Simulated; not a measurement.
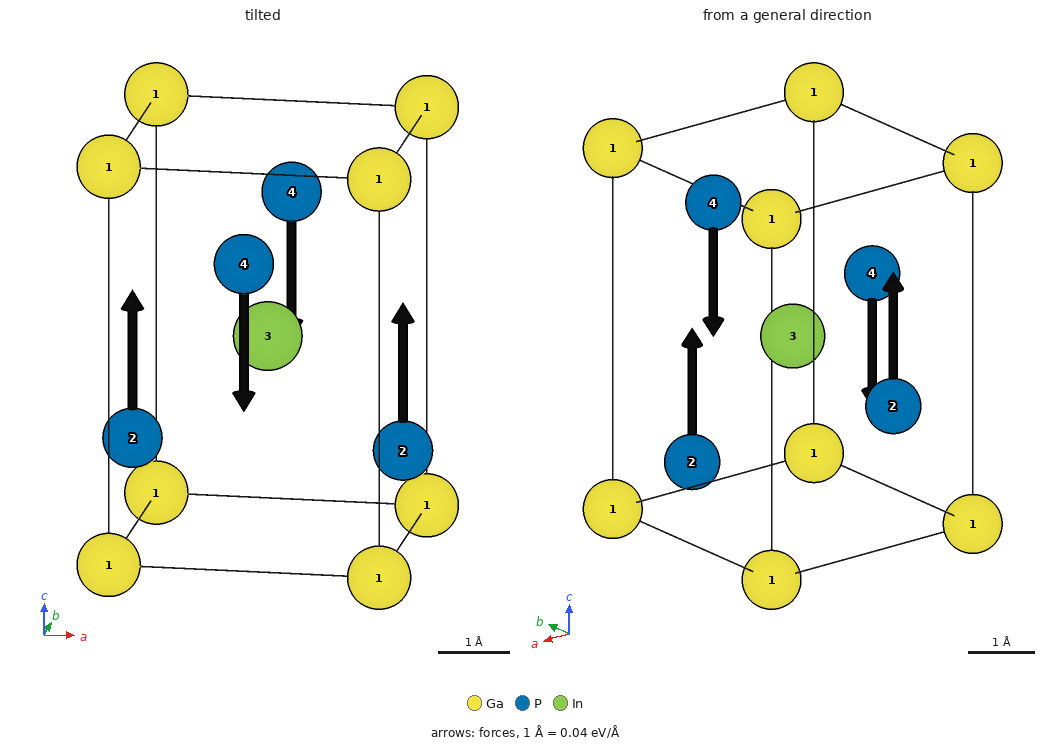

A spheres-only rendering, viewed slightly off an axis and from a general direction. Thin lines show the simulation cell, with boundary atoms drawn in all their periodic places. The arrows are the computed forces on the atoms.

System: InGaP₂. Level of theory and settings: unnamed code, DFT, HSE06, plane waves, PAW, wavefunction cutoff 420 eV, Brillouin-zone sampling on a 4×4×4 mesh, no spin polarisation.

Q: Would an optimiser stop at this geometry?

A: No. The atoms still feel forces of up to about 0.071 eV/Å, above a usual threshold of 0.01 to 0.03 eV/Å.

Q: Where does the largest force act?

A: P2 and P4, about 0.071 eV/Å.

The structure was taken from a structure type filled with these elements by a generator (whether the compound takes this form wasn't checked). The cell was then strained or its atoms displaced on purpose. A calculation with the program used it as input.

Run time: the HSE06 single point behind this (4 atoms in its input) took 40 s of wall time on 4 threads of Arm Neoverse V2. The host was shared, and the program was a development build.
